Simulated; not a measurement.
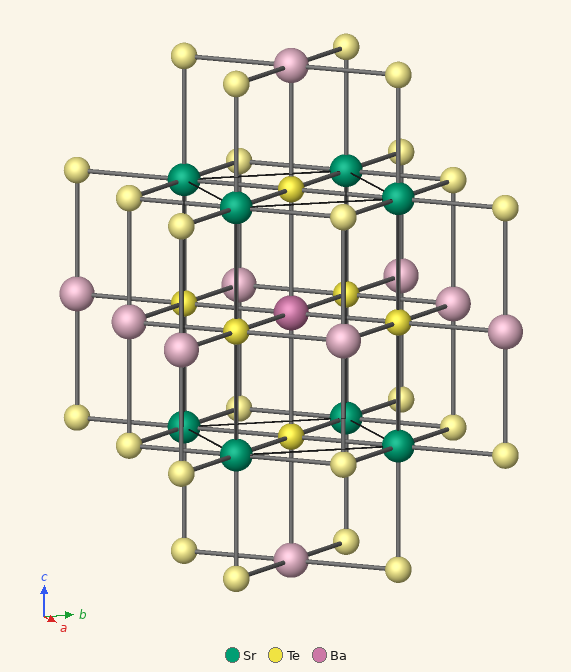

Ball-and-stick representation of a periodic structure, projected slightly off an axis. The outline marks the conventional unit cell. Outside the box, the atoms bonded to those within are drawn, in fainter colours.

BaSrTe2, space group P4/mmm (No. 123), a = 4.879 Å, b = 4.879 Å, c = 7.199 Å, α = 90.00°, β = 90.00°, γ = 90.00°. Provenance: a structure type filled with these elements by a generator (whether the compound takes this form wasn't checked). The cell was then strained or its atoms displaced on purpose. The program was used for an electronic-structure calculation on it.

This one geometry was computed with an electronic-structure code (DFT, plane waves, PAW) at three levels of theory: r2SCAN, PBE and HSE06. It was relaxed with r2SCAN and then strained.

Q: How does the band gap change with the level of theory?

A: PBE: a gap of 1.75 eV, direct; r2SCAN: a gap of 2.13 eV, direct; HSE06: a gap of 2.47 eV, direct.

Q: Collect the results in a table.

A:
| level | cutoff (eV) | k-mesh of the run's cell | gap (eV) | pressure (GPa) |
| --- | --- | --- | --- | --- |
| r2SCAN | 500 | 6×6×4 | 2.13 | -1.1 |
| PBE | 420 | 6×6×4 | 1.75 | -1.0 |
| HSE06 | 420 | 4×4×4 | 2.47 | -1.3 |

Gaps are taken on the k-mesh or band path of each run.

Wall-clock times with 4 atoms in the input: PBE single point, 1.5 s; r2SCAN single point, 2.9 s; HSE06 single point, 55 s. They ran on 4 threads (processor not recorded). Launch command: `dft run input.yaml --threads 4 --pin off --max-ram 3686MiB --backend cpu --events-out ev --progress --plain --runs-dir out`. Each time covers all that its run computed. The program was a development build.
